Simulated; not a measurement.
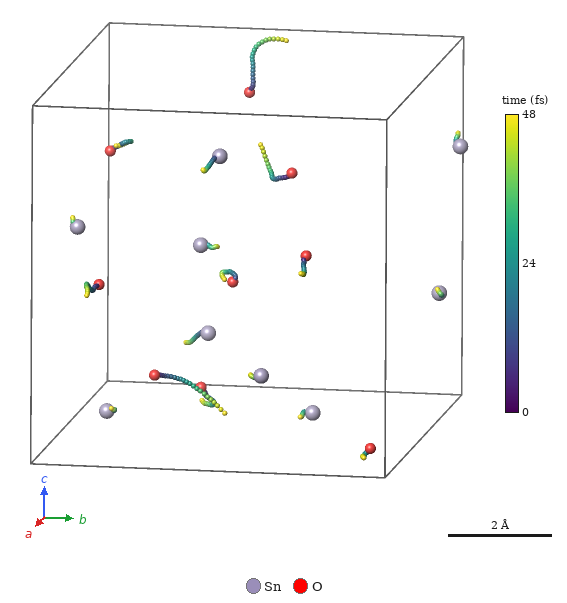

First-principles dynamics of an amorphous cell of composition SnO (18 atoms in the cell), 48 fs long. Dots mark each atom's position at evenly spaced times, coloured by time; spheres stand at the starting positions. Seen slightly off an axis in the simulation cell.

These are results of DFT PBE+D3(BJ), scalar-relativistic, plane waves, PAW, not measurements. Set-up: plane-wave cutoff 320 eV; k-point mesh 1 × 1 × 1; Fermi-Dirac smearing 0.31 eV; volume 1.16 times that of the reference cell; set temperature 3600 K; time step 2 fs.

Input file:
```yaml
crystal:
  lattice:
    - [7.068323, 0.244929, -0.08656]
    - [0.244929, 7.226276, 0.098557]
    - [-0.08656, 0.098557, 7.177885]
  atoms:
    - { symbol: Sn, position: [0.3243162159, 0.6494980867, 0.0112319525] }
    - { symbol: Sn, position: [0.0194489031, 0.9968404289, 0.6982442282] }
    - { symbol: Sn, position: [0.3051286514, 0.3271441322, 0.4626520269] }
    - { symbol: Sn, position: [0.1799225414, 0.9739794963, 0.3249675215] }
    - { symbol: Sn, position: [0.0833686735, 0.3015608255, 0.1645093473] }
    - { symbol: Sn, position: [0.3683715378, 0.0780325636, 0.0044680678] }
    - { symbol: Sn, position: [0.8827717333, 0.623785573, 0.2428455562] }
    - { symbol: Sn, position: [0.5254512353, 0.0265392059, 0.5528654257] }
    - { symbol: Sn, position: [0.6628257104, 0.456794736, 0.7987276522] }
    - { symbol: O, position: [0.9545753763, 0.9485789497, 0.0695006499] }
    - { symbol: O, position: [0.2829864608, 0.0655677688, 0.7107021421] }
    - { symbol: O, position: [0.4308250187, 0.6102744492, 0.7040824709] }
    - { symbol: O, position: [0.7410466817, 0.2925823757, 0.1991870042] }
    - { symbol: O, position: [0.9329205064, 0.175944287, 0.4921789659] }
    - { symbol: O, position: [0.5882930458, 0.47895308, 0.4315010538] }
    - { symbol: O, position: [0.8874592574, 0.7501421861, 0.5840608627] }
    - { symbol: O, position: [0.0093882162, 0.3987045616, 0.8239312813] }
    - { symbol: O, position: [0.415985752, 0.3540000137, 0.0924492769] }
  symmetry: { detect: false }
basis:
  ecutwfc: 320
  xc_grid: 1
kpoints:
  mp_grid: { grid: [1, 1, 1], shift: [0.25, 0.25, 0.25] }
hamiltonian:
  xc: pbe
  dispersion: d3bj
scf:
  occupations: { method: fermi_dirac, width: 0.3102 }
  lower_state_search: "off"
  convergence: { dr2_threshold: 1.0e-05 }
output:
  forces: true
  stress: true
md:
  timestep: 2.0
  n_steps: 24
  ensemble: nvt_langevin
  friction: 0.03
  temperature: 3600.0
  initial_velocities: maxwell_boltzmann
  seed: 76998
```

Launched with:
```bash
dft run input.yaml --threads 2 --pin off --max-ram 5120MiB --backend cpu --events-out ev --progress --plain --runs-dir out
```

Q: What do the traces tell about the motion?

A: In the second half of the run the atoms are, in the root-mean-square, this far from where they began (common drift taken out): O 0.70 Å, Sn 0.32 Å. The run lasts only 48 fs, too short to tell vibration from diffusion. Over the second half the temperature averages 4519 K (spread ±472 K). The potential energy still changes at the end, so equilibrium isn't shown. The potential energy in the second half lies on average 210 meV per atom below the first frame. The mean pressure there is 7.6 GPa.

Limits of the set-up: the cutoff lies below the recommended one; the periodic images lie only 7.1 Å apart, so the values are limited by the cell's size.

Time and hardware: the PBE+D3(BJ) dynamics run behind this (18 atoms in its input) took 80 s on 2 threads of Intel Xeon at 2.7 GHz, with a peak memory of 0.5 GiB. The host was shared, so the time is rough. The program was a development build.
